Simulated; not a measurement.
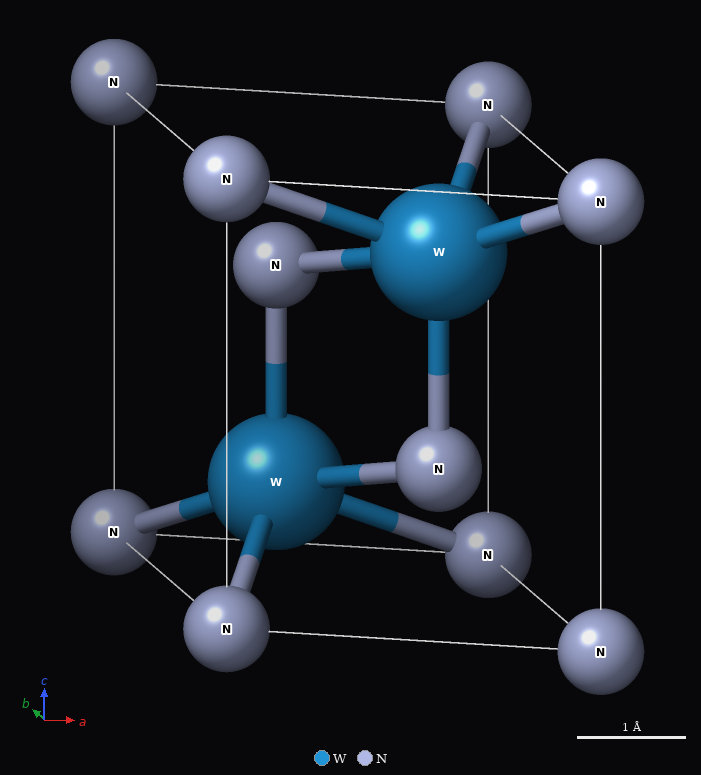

The figure gives a ball-and-stick picture of the atoms, viewed slightly off an axis. The parallelepiped is the conventional unit cell.

Work out the formula from the picture.

W2N3. The cell holds 2 W, 3 N, counting shared atoms by their share.

Lattice type?

Primitive hexagonal lattice; the crystal system is trigonal.

Describe the bonded network.

The bonds build a three-dimensional framework.

The initial geometry was a textbook structure type filled with these elements (whether it is the usual form wasn't checked). The final geometry of a relaxation with DFT r2SCAN, scalar-relativistic, plane waves, PAW is shown.

Run time: the r2SCAN cell relaxation behind this (5 atoms in its input) took 2.2 min (wall time) on one thread of Arm Neoverse V2, with a peak memory of 0.55 GiB. The host was shared, so the time is rough. The program was a development build.
